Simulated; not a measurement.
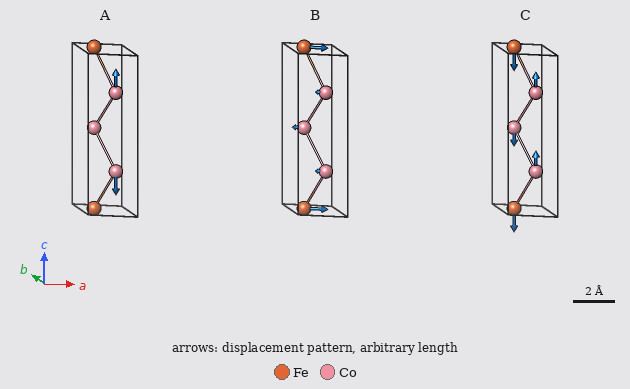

Modes of solid FeCo$_{3}$ (a generated structure), space group P-6m2 (No. 187), at the zone centre (one member of each degenerate set). The blue arrows are the displacements of the atoms (eigenvector over the root of the mass), of arbitrary overall length and sign. The picture is a ball-and-stick view of the cell of the calculation, seen slightly off an axis.

The calculation used an electronic-structure code, DFT PBE, scalar-relativistic, plane waves, PAW.

The frequencies depend somewhat on the k-mesh and the smearing.

Give the symmetry species and the selection rules of each.

A is A₁′, Raman-active by symmetry (215 cm⁻¹). B is E′, infrared- and Raman-active by symmetry (53 cm⁻¹). C is A₂″, infrared-active by symmetry (275 cm⁻¹). In a metal the free carriers screen the infrared response.

The PBE phonon run behind this took 33 min (wall time) on 4 threads of Intel Xeon at 2.7 GHz, with a peak memory of 5.8 GiB. The host was shared with other jobs. The program was a development build.
